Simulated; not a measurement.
## Ru: geometry relaxation

- system: Ru (P6₃/mmc, 2 atoms in the cell)
- method: DFT, PBE, all-electron LAPW, scalar-relativistic, no spin polarisation

It belongs to a series of runs on one base structure; here: hcp relaxed, LAPW. Figures and captions count atoms from 1; the log counts them from 0 in places.

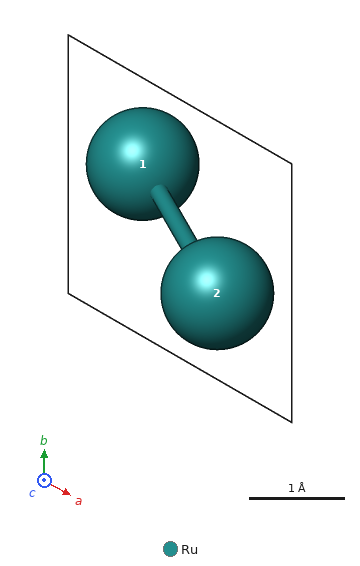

*The structure as given in the input (ball-and-stick view of the cell of the calculation, along the c axis; atoms are numbered from 1 in the order of the input).*

Key numbers:

| quantity | value |
| --- | --- |
| outcome | converged |
| space group (tolerance 0.01 Å) | P6₃/mmc (194) |
| electrons in bands | 64 |
| free energy | −246590.3719 eV |
| Fermi energy | 25.351 eV |
| pressure | 0.00 GPa |
| final volume | 27.53 Å³ |
| largest force (length of the vector) at the end | under 0.001 eV/Å |
| final cell | a = 2.721 Å, b = 2.721 Å, c = 4.295 Å, α = 90.00°, β = 90.00°, γ = 120.00° |
| hardware | 1 thread of Arm Neoverse V2, 24 GiB of memory available, shared host |
| wall time | 2.7 min |
| peak memory | 0.76 GiB |

The input:
```yaml
crystal:
  lattice:
    - [2.7210772114, 0.0, 0.0]
    - [-1.3605386057, 2.3565219908, 0.0]
    - [0.0, 0.0, 4.2948850397]
  atoms:
    - { symbol: Ru, position: [0.3333333333, 0.6666666667, 0.25] }
    - { symbol: Ru, position: [0.6666666667, 0.3333333333, 0.75] }
kpoints:
  mp_grid: { grid: [17, 17, 10] }
scf:
  occupations: { method: fermi_dirac, width: 0.05 }
hamiltonian:
  xc: pbe
  pseudopotentials: { kind: all_electron, lapw: { basis_error: 0.0005 } }
output:
  forces: true
  stress: true
  eigenvalues: true
  populations: true
relax:
  f_tol: 0.005
  max_steps: 25
  cell: {}
```

Command:
```bash
dft run input.yaml --threads 1 --pin off --max-ram 3072MiB --backend cpu --events-out ev --progress --plain --runs-dir out
```

What the program printed:
```
The last accepted step is kept in [file] (removed where the run ends without a failure and the disk answers)
Ru: projections on atomic orbitals take those of the free atom 1s2 2s2 2p6 3s2 3p6 3d10 4s2 4p6 4d7 5s1, of charge +0.00 (hamiltonian.pseudopotentials.projection_atoms)
LAPW: plane waves up to 9.148 Å⁻¹, error target 5.0e-4 eV per atom; small_component_spin mean_spin; Ru in spheres of 1.290 Å, 32 of its electrons in bands, Dirac shells [] (how accurate: hamiltonian.pseudopotentials.lapw.basis_error, Limitations)
Engine: dft, aarch64-unknown-linux-gnu
Pseudopotentials: kind: all_electron
Pseudopotential: Ru, LAPW, valence charge 32, lapw/all_electron/scalar/gaussian/Ru, Koelling and Harmon's equation, gaussian nucleus
Functional definition: PBE
  parameter kappa = 0.804
  parameter beta = 0.06672455060314922
  exchange = pbe_x(kappa = kappa, mu = beta*pi^2/3)
  correlation = pbe_c(beta = beta)
Crystal: 2 atoms, lattice volume = 27.540 Å³
Basis set: ecut = 318.8125551256774 eV, 337 PW (Γ), exchange–correlation at level 2
Bands: 39, of which v1, the nominal top of the filled ones, is band 32 counted from 1 (31 counted from 0)
Symmetry: 24 space group operations
Space group: P63/mmc (ITA 194), of the structure as read, at distance tolerance 3.0e-5 Å
k-points: 198 of 2890
Non-local potential: Ru, projectors of the file, none
Initial density: superposition of atomic densities (chi_scale 0.1, normalization cell)
Initial wavefunctions: plane waves of lowest kinetic energy (no species holds an atomic orbital)
Functional: x = pbe(κ = 0.804, μ = 0.2195149727645171), c = pbe(β = 0.06672455060314922)
iter 1 solved again at ethr=7.69e-4 eV; its pass at ethr=1.00e-1 eV (dr2=4.92e-1 eV) is discarded
SCF iter   1: F=—  HF=-246591.598348 eV  |F-HF|=—  |Δ(HF+E_count)|=         —  Δρ=5.75e-2  dr2=4.93e-1  ethr=7.69e-4  ⟨swp⟩=2.4  Hψ=47096  notcnv=0
preconditioner: auto → Kerker (q_TF=auto, 3.140 Å⁻¹)  [metal: Δε(μ)=0.004 eV  Ē_g=10.304 eV  σ=0.050 eV  W_gap=0.02  n_scr=22 (ndim 8)  ℏωp=28.3 eV  f_vac=0.000  D(μ)=1.81/eV (n_scr^D=22)]
iter 2 solved again at ethr=7.01e-5 eV; its pass at ethr=7.69e-4 eV (dr2=4.49e-2 eV) is discarded
SCF iter   2: F=—  HF=-246590.408619 eV  |F-HF|=—  |Δ(HF+E_count)|=    1.19e0  Δρ=1.49e-2  dr2=4.49e-2  ethr=7.01e-5  ⟨swp⟩=2.0  Hψ=39745  notcnv=0
SCF iter   3: F=—  HF=-246590.375875 eV  |F-HF|=—  |Δ(HF+E_count)|=   3.27e-2  Δρ=1.35e-2  dr2=3.82e-2  ethr=7.01e-5  ⟨swp⟩=2.0  Hψ=22453  notcnv=0
SCF iter   4: F=—  HF=-246590.372412 eV  |F-HF|=—  |Δ(HF+E_count)|=   3.46e-3  Δρ=6.50e-3  dr2=1.03e-2  ethr=5.98e-5  ⟨swp⟩=2.0  Hψ=19902  notcnv=0
SCF iter   5: F=—  HF=-246590.371876 eV  |F-HF|=—  |Δ(HF+E_count)|=   5.35e-4  Δρ=1.65e-3  dr2=7.65e-4  ethr=1.62e-5  ⟨swp⟩=2.0  Hψ=22399  notcnv=0
SCF iter   6: F=—  HF=-246590.371895 eV  |F-HF|=—  |Δ(HF+E_count)|=   1.85e-5  Δρ=3.02e-4  dr2=2.33e-5  ethr=1.19e-6  ⟨swp⟩=2.0  Hψ=22470  notcnv=0
SCF iter   7: F=—  HF=-246590.371891 eV  |F-HF|=—  |Δ(HF+E_count)|=   4.18e-6  Δρ=4.20e-5  dr2=5.01e-7  ethr=3.64e-8  ⟨swp⟩=2.0  Hψ=22470  notcnv=0
SCF iter   8: F=-246590.371891 eV  HF=-246590.371891 eV  |F-HF|=2.49e-8  |Δ(HF+E_count)|=   2.19e-7  Δρ=1.28e-5  dr2=4.80e-8  ethr=7.82e-10  ⟨swp⟩=2.0  Hψ=22470  notcnv=0
SCF 1 converged in 8 iterations: F = -246590.371891 eV  dr2 = 4.80e-8
relax step   1: F+E_penalty+E_count = -246590.37189057 eV  Δ(F+E_penalty+E_count) = +0.000e0 eV  max|allowed force component| = 3.701e-17 eV/Å  Δτ_max = 0.0000 Å  P = -0.062 GPa  Ω = 27.540 Å³  (8 SCF iters, accepted)
Crystal: 2 atoms, lattice volume = 27.528 Å³
Basis set: ecut = 318.9023611810722 eV, 337 PW (Γ), exchange–correlation at level 2
Initial density: handed on by an earlier stage of this run
Initial wavefunctions: those handed on with the density
iter 1 solved again at ethr=1.09e-10 eV; its pass at ethr=1.00e-1 eV (dr2=6.95e-8 eV) is discarded
SCF iter   1: F=—  HF=-246590.371891 eV  |F-HF|=—  |Δ(HF+E_count)|=         —  Δρ=1.31e-5  dr2=5.21e-8  ethr=1.09e-10  ⟨swp⟩=5.0  Hψ=41241  notcnv=0
preconditioner: auto → Kerker (q_TF=auto, 3.140 Å⁻¹)  [metal: Δε(μ)=0.003 eV  Ē_g=10.258 eV  σ=0.050 eV  W_gap=0.01  n_scr=22 (ndim 8)  ℏωp=28.3 eV  f_vac=0.000  D(μ)=2.23/eV (n_scr^D=22)]
SCF iter   2: F=-246590.371890 eV  HF=-246590.371890 eV  |F-HF|=2.77e-8  |Δ(HF+E_count)|=   1.57e-7  Δρ=1.17e-5  dr2=3.99e-8  ethr=8.15e-11  ⟨swp⟩=2.0  Hψ=22470  notcnv=0
SCF 2 converged in 2 iterations: F = -246590.371890 eV  dr2 = 3.99e-8
relax step   2: F+E_penalty+E_count = -246590.37189032 eV  Δ(F+E_penalty+E_count) = +2.549e-7 eV  max|allowed force component| = 4.395e-17 eV/Å  Δτ_max = 0.0000 Å  P = +0.070 GPa  Ω = 27.528 Å³  (2 SCF iters, rejected (line search))
Crystal: 2 atoms, lattice volume = 27.535 Å³
Basis set: ecut = 318.85464623669947 eV, 337 PW (Γ), exchange–correlation at level 2
iter 1 solved again at ethr=4.96e-11 eV; its pass at ethr=1.00e-1 eV (dr2=3.17e-8 eV) is discarded
SCF iter   1: F=—  HF=-246590.371892 eV  |F-HF|=—  |Δ(HF+E_count)|=         —  Δρ=1.25e-5  dr2=4.17e-8  ethr=4.96e-11  ⟨swp⟩=5.0  Hψ=41088  notcnv=0
preconditioner: auto → Kerker (q_TF=auto, 3.140 Å⁻¹)  [metal: Δε(μ)=0.003 eV  Ē_g=10.256 eV  σ=0.050 eV  W_gap=0.01  n_scr=22 (ndim 8)  ℏωp=28.3 eV  f_vac=0.000  D(μ)=2.23/eV (n_scr^D=22)]
SCF iter   2: F=-246590.371892 eV  HF=-246590.371892 eV  |F-HF|=7.16e-9  |Δ(HF+E_count)|=   1.10e-7  Δρ=6.26e-6  dr2=1.30e-8  ethr=4.96e-11  ⟨swp⟩=2.0  Hψ=22470  notcnv=0
SCF 3 converged in 2 iterations: F = -246590.371892 eV  dr2 = 1.30e-8
relax step   3: F+E_penalty+E_count = -246590.37189166 eV  Δ(F+E_penalty+E_count) = -1.083e-6 eV  max|allowed force component| = 3.701e-17 eV/Å  Δτ_max = 0.0000 Å  P = -0.001 GPa  Ω = 27.535 Å³  (2 SCF iters, accepted)
iter 1 solved again at ethr=2.20e-11 eV; its pass at ethr=1.00e-1 eV (dr2=1.41e-8 eV) is discarded
SCF iter   1: F=—  HF=-246590.371892 eV  |F-HF|=—  |Δ(HF+E_count)|=         —  Δρ=6.21e-6  dr2=1.26e-8  ethr=2.20e-11  ⟨swp⟩=7.4  Hψ=51696  notcnv=0  reapply=5
SCF iter   2: F=-246590.371892 eV  HF=-246590.371892 eV  |F-HF|=2.79e-9  |Δ(HF+E_count)|=   6.38e-8  Δρ=4.83e-6  dr2=7.62e-9  ethr=1.96e-11  ⟨swp⟩=2.0  Hψ=22470  notcnv=0
SCF 4 converged in 2 iterations: F = -246590.371892 eV  dr2 = 7.62e-9
relax step   4: F+E_penalty+E_count = -246590.37189166 eV  Δ(F+E_penalty+E_count) = -2.678e-9 eV  max|allowed force component| = 3.701e-17 eV/Å  Δτ_max = 0.0000 Å  P = -0.001 GPa  Ω = 27.535 Å³  stress off target by 1.52e-3 GPa  SCF on the basis re-selected at this cell (its energy is not comparable with the rows above)  (2 SCF iters)
```

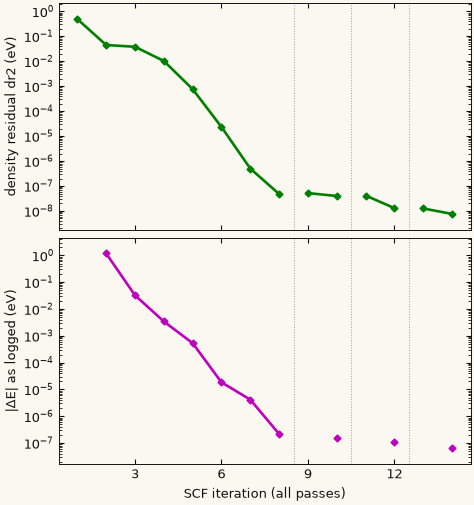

*Convergence of the self-consistent field: density residual dr2 and size of the energy change against the SCF iteration. The dotted lines part the SCF passes of the relaxation: geometry steps, rejected trials and re-solves on a re-selected basis.*

The passes take 8, 2, 2 and 2 iterations.

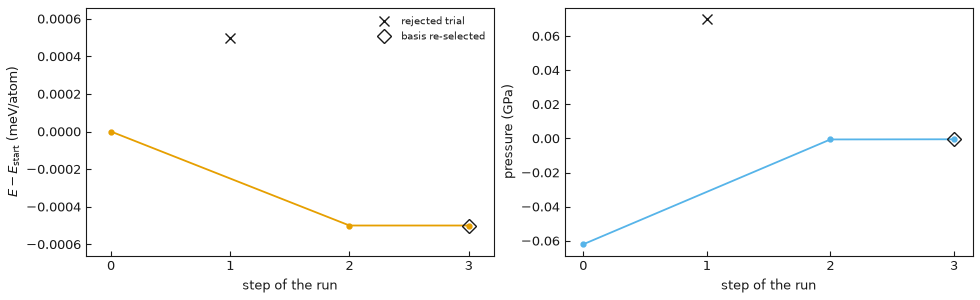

*Progress of the relaxation, step by step (the first geometry is step 0 here and step 1 in the log).*

The energy falls by next to nothing (0.0 meV per atom) in 2 geometry steps. All forces vanish by symmetry, so only the cell relaxes. Pressure: −0.06 GPa at the start and 0.00 GPa at the end. The line search rejected the trial step at point 1 (counted from 0) and went back. The atoms keep their places (all moves are under 0.005 Å). The cell doesn't change. The space group stays P6_3/mmc (No. 194). A last SCF at the same geometry on a re-selected plane-wave basis shifts the energy by next to nothing (0.0 meV per atom). (Atoms are counted from 1 in the order of the input.)

```
basis re-selected at this cell: Δ(F+E_penalty+E_count) = -2.678e-9 eV, ΔP = +0.000 GPa vs the last step (what re-selecting the basis moved, after the strain that the cell walked since its last selection, with what the two solves' SCF thresholds leave and, on support functions, any second-order correction that the steps lacked; it is no measure of the basis error at this ecutwfc). This SCF's stress stands 1.52e-3 GPa from its target on what of the cell is left free (relax.cell.stress_tol is 5.00e-2 GPa) and its largest allowed force component is 3.70e-17 eV/Å (relax.f_tol is 5.00e-3 eV/Å): within both
SCF converged after 2 iterations
Free energy (F): -246590.371892 eV
Harris-Foulkes:  -246590.371892 eV  (|F-HF|=2.79e-9)
Internal energy: -246590.354478 eV  (E = F + TS)
E sigma→0 (E₀):  -246590.363185 eV
Entropy (-TS):   -0.017413 eV (-8.707 meV/atom)
Fermi energy:    25.350983 eV
--- Per-component energies (eV) ---
  E_band       = -9956.724740
  E_kinetic    = 256423.551294
  E_xc         = -7282.667449
  E_electrostatic = -495731.238323  (all electrons and nuclei)
  E_smearing   = -0.017413  (= −TS)
  E_closure    = 0.000000  (closes the sum)
  E_atoms      = -246571.887780  (free atoms, spherical and without spin; not in F)
  Σ components = -246590.371892   (vs F -246590.371892, Δ=0.00e0)
  Basis errors (estimates in eV, not in F): energy 1.1e-4 per atom: plane waves 1.1e-4 (5.7e-5 summed), levels above the bands 4.1e-102, relativity 4.6e-8, radial functions 7.0e-6, core shells 1.1e-7; eigenvalues (radial functions only) 1.7e-7; not estimated: angular momenta, meshes, grids; target (lapw.basis_error) 5.0e-4; muffin-tin radii Ru 1.290 Å
--- Forces (eV/Å), atoms counted from 1 ---
  atom   1  Ru     0.00000000     0.00000000     0.00000000
  atom   2  Ru     0.00000000    -0.00000000     0.00000000
  max |Σ_I F_I| component: 9.25e-18 eV/Å
--- Stress (GPa, compression-positive) ---
       -0.000006       0.000000       0.000000
        0.000000      -0.000006       0.000000
        0.000000       0.000000      -0.001517
  P = ⅓ Tr σ = -0.0005 GPa (-0.005 kbar)
--- Band table (eV; the first three rows and the last of 198) ---
  k-point 0: bands = ["-418.4027", "-418.4027", "-418.3910", "-418.3910", "-418.3910", "-418.3910", "-244.4639", "-244.4639", "-244.4553", "-244.4553", "-244.4553", "-244.4553", "-244.4501", "-244.4501", "-244.4501", "-244.4501", "-47.7750", "-47.5801", "-18.2378", "-17.3489", "-17.3489", "-17.1834", "-17.1834", "-17.1361", "17.4298", "19.2360", "22.7856", "22.7856", "22.9859", "23.4573", "23.4573", "23.9521", "23.9521", "26.4921", "26.4921", "26.6358", "35.5063", "40.1189", "42.6165"]
  k-point 1: bands = ["-418.4027", "-418.4027", "-418.3910", "-418.3910", "-418.3910", "-418.3910", "-244.4639", "-244.4639", "-244.4553", "-244.4553", "-244.4553", "-244.4553", "-244.4501", "-244.4501", "-244.4501", "-244.4501", "-47.7703", "-47.5849", "-18.2120", "-17.3449", "-17.3449", "-17.1875", "-17.1875", "-17.1644", "17.5410", "19.2727", "22.7159", "22.7159", "22.9303", "23.3910", "23.3910", "24.1088", "24.1088", "26.2574", "26.4993", "26.4993", "36.0011", "39.8854", "42.8917"]
  k-point 2: bands = ["-418.4027", "-418.4027", "-418.3910", "-418.3910", "-418.3910", "-418.3910", "-244.4639", "-244.4639", "-244.4553", "-244.4553", "-244.4553", "-244.4553", "-244.4501", "-244.4501", "-244.4501", "-244.4501", "-47.7566", "-47.5990", "-18.1369", "-17.3332", "-17.3332", "-17.2460", "-17.1993", "-17.1993", "17.8622", "19.3707", "22.5943", "22.5943", "22.7818", "23.2183", "23.2183", "24.4828", "24.4828", "25.3406", "26.4914", "26.4914", "37.2621", "39.5236", "42.1699"]
  k-point 197: bands = ["-418.4027", "-418.4027", "-418.3910", "-418.3910", "-418.3910", "-418.3910", "-244.4639", "-244.4639", "-244.4553", "-244.4553", "-244.4553", "-244.4553", "-244.4501", "-244.4501", "-244.4501", "-244.4501", "-47.5674", "-47.5674", "-18.0147", "-18.0147", "-17.7434", "-17.7434", "-17.3277", "-17.3277", "20.6383", "20.6383", "21.3663", "21.3663", "22.6538", "22.6538", "24.2053", "24.2053", "26.5542", "26.5542", "33.3085", "33.3085", "36.0005", "36.0005", "36.8401"]
--- Relaxed structure (3 steps of the walk, 2 accepted, 1 SCFs on fresh bases) ---
  F+E_penalty+E_count = -246590.37189166 eV   max|allowed force component| = 3.701e-17 eV/Å   (the final SCF, on the basis selected at the relaxed cell)
  cell:  # Å, volume = 27.5345 Å³
    - [2.720893698463437, 0.0, 0.0]
    - [-1.3604468492317185, 2.356363063866332, 0.0]
    - [0.0, 0.0, 4.294613883231109]
  atoms:
    - { symbol: Ru, position: [0.3333333333333333, 0.6666666666666666, 0.25] }
    - { symbol: Ru, position: [0.6666666666666666, 0.3333333333333333, 0.75] }
--- Löwdin populations: 2 sites ---
  site symbol       q [e]
     0     Ru     43.9122
     1     Ru     43.9122
  spilling = 0.001996 (of n_electrons = 88.000000)
```

File populations.tsv:
```
# site	symbol	l	j	q
# orbitals = lowdin
# n_electrons = 88.000000
# spilling = 0.001996
# projection_atom_Ru: 1s2 2s2 2p6 3s2 3p6 3d10 4s2 4p6 4d7 5s1
0	Ru	0_1S	-	1.999997
0	Ru	0_2S	-	1.999854
0	Ru	0_3S	-	1.997569
0	Ru	0_4S	-	1.959306
0	Ru	0_5S	-	0.797832
0	Ru	1_2P	-	6.000000
0	Ru	1_3P	-	5.999961
0	Ru	1_4P	-	5.994480
0	Ru	2_3D	-	9.999986
0	Ru	2_4D	-	7.163195
1	Ru	0_1S	-	1.999997
1	Ru	0_2S	-	1.999854
1	Ru	0_3S	-	1.997569
1	Ru	0_4S	-	1.959306
1	Ru	0_5S	-	0.797832
1	Ru	1_2P	-	6.000000
1	Ru	1_3P	-	5.999961
1	Ru	1_4P	-	5.994480
1	Ru	2_3D	-	9.999986
1	Ru	2_4D	-	7.163195
```

Trajectory as extended XYZ (Å, eV, eV/Å), 4 frames, from step=1 to step=4:
```
2
Lattice="2.7211 0.0000 0.0000 -1.3605 2.3565 0.0000 0.0000 0.0000 4.2949" Properties=species:S:1:pos:R:3:forces:R:3 step=1 energy=-246590.37189 pressure_GPa=-0.06
Ru    0.0000    1.5710    1.0737    0.0000   0.0000   0.0000
Ru    1.3605    0.7855    3.2212    0.0000   0.0000   0.0000
2
Lattice="2.7207 0.0000 0.0000 -1.3603 2.3562 0.0000 0.0000 0.0000 4.2943" Properties=species:S:1:pos:R:3:forces:R:3 step=2 energy=-246590.37189 pressure_GPa=0.07 accepted=F
Ru    0.0000    1.5708    1.0736    0.0000   0.0000   0.0000
Ru    1.3603    0.7854    3.2208    0.0000   0.0000   0.0000
2
Lattice="2.7209 0.0000 0.0000 -1.3604 2.3564 0.0000 0.0000 0.0000 4.2946" Properties=species:S:1:pos:R:3:forces:R:3 step=3 energy=-246590.37189 pressure_GPa=-0.00
Ru    0.0000    1.5709    1.0737    0.0000   0.0000   0.0000
Ru    1.3604    0.7855    3.2210    0.0000   0.0000   0.0000
2
Lattice="2.7209 0.0000 0.0000 -1.3604 2.3564 0.0000 0.0000 0.0000 4.2946" Properties=species:S:1:pos:R:3:forces:R:3 step=4 energy=-246590.37189 pressure_GPa=-0.00
Ru    0.0000    1.5709    1.0737    0.0000   0.0000   0.0000
Ru    1.3604    0.7855    3.2210    0.0000   0.0000   0.0000
```
